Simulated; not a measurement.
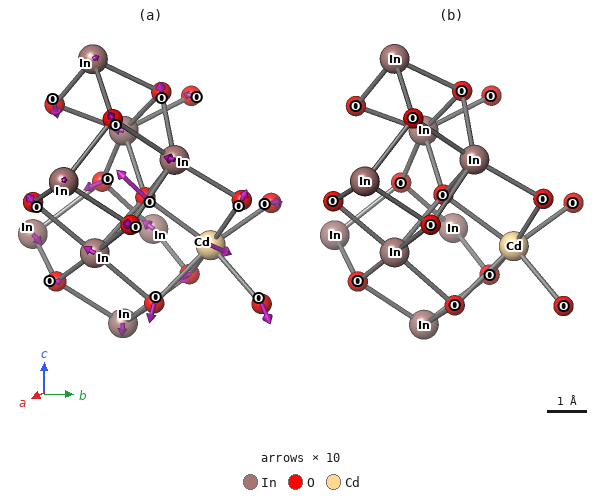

The structure of a defect cell of composition In31O48Cd before (left) and after (right) a relaxation, at one scale. The purple arrows give the displacements, 10 times their true length.

Style: ball-and-stick. Shown: the atoms within 4.2 Å of the atom that moves most (axes of the cell of the calculation), slightly off an axis.

Computed with DFT, PBEsol, PAW, plane waves. Set-up: plane-wave cutoff 420 eV; k-point mesh 1 × 1 × 1; mesh shifted by (0.25, 0.25, 0.25); collinear spin; atoms relaxed in a fixed cell; force threshold 0.03 eV/Å; at most 80 steps.

### What changed between the two?

The energy falls by 0.706 eV per cell of the calculation in 4 geometry steps. The largest force component goes from 1.1 to 0.011 eV/Å. The largest move is that of an O atom, 0.11 Å roughly along [1 −1 1]. Largest moves by element: O 0.11 Å, Cd 0.07 Å, In 0.06 Å. The cell stays as it was. Among the contacts that change: Cd–O 2.147 → 2.325 Å, Cd–O 2.188 → 2.265 Å, In–O 2.244 → 2.180 Å, In–O 2.142 → 2.197 Å. Among the angles between lasting bonds that change: O–Cd–O 138.8° → 135.6°, In–O–Cd 124.7° → 121.6°, In–O–In 100.2° → 103.0°.

Cost: the PBEsol relaxation behind this (80 atoms in its input) took 6 s of wall time on one NVIDIA GB200 GPU, with 8 threads of Arm Neoverse V2. The command was `dft run in.yaml --threads 8 --pin off --max-ram 118750MiB --runs-dir r --events-out ev --progress --plain --backend cuda --devices 0, --max-vram 170GiB`. The host was shared, so the time is rough. The program was a development build.
